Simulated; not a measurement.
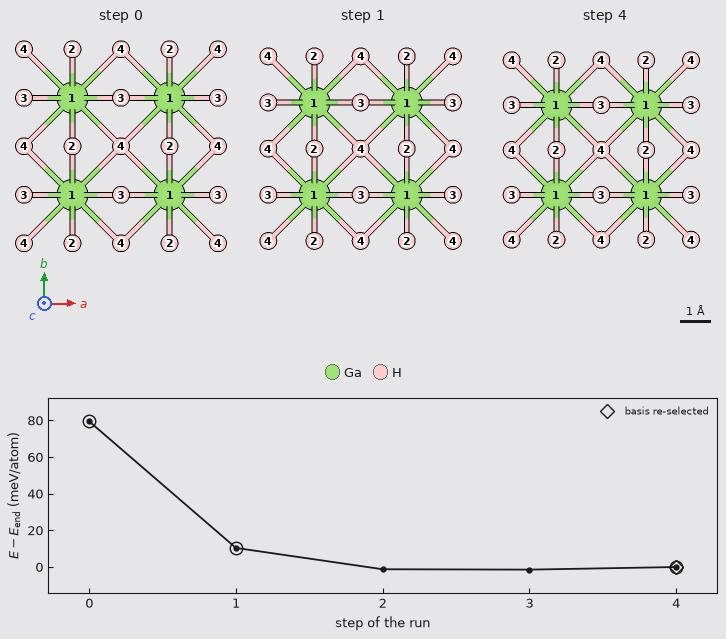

Frames of a relaxation of a crystal of GaH3 (built on the Cu3Au (L1_2)_221 type) (coarse preliminary run), marked on the history of the run. The picture is a ball-and-stick view of the cell of the calculation, seen along the c axis.

Case: Cu3Au (L1_2) type (Pm-3m, No. 221).

Theory: DFT PBE, scalar-relativistic, plane waves, PAW. Set-up: plane-wave cutoff 420 eV; k-point mesh 6 × 6 × 6; occupations gaussian; smearing width 0.1 eV; no spin polarisation; cell and atoms relaxed; force threshold 0.04 eV/Å; at most 70 steps.

Q: What happens along the run?

A: After 3 accepted moves (4 points after the start) the energy has fallen by 79.5 meV per atom. All forces vanish by symmetry, so only the cell relaxes. The pressure goes from −11.73 to −0.35 GPa. At 1 point the geometry stayed and the basis and grid were re-selected for the new cell (energy shift of 1.4 meV per atom at most each time). No atom moves by more than 0.005 Å relative to the cell. The volume changes by −21.0 %, with a = b = c 3.270 → 3.023 Å (−7.6 %). Some distances before and after: Ga1–H2 2.312 → 2.138 Å. The space group stays Pm-3m (No. 221). The run took 4.1 s on 1 thread of Intel(R) Xeon(R) Platinum 8488C (Sapphire Rapids), on a shared host, peak memory 0.33 GiB. Energy changes below include the shifts from bases selected anew. From step 0 to 1: volume −13.9 %, energy −69.1 meV per atom. From step 1 to 4: volume −8.2 %, energy −10.4 meV per atom.

```csv
step,"E − E(0), meV/atom","pressure, GPa","volume, Å³/atom",note
0,0.00,-11.73,8.743,
1,-69.05,-5.18,7.526,
2,-80.69,1.18,6.782,
3,-80.89,-0.26,6.908,
4,-79.47,-0.35,6.908,"same geometry, new basis"
```

Limits of the set-up: without a dispersion correction the spacing of layers or molecules that only dispersion holds together is unreliable.
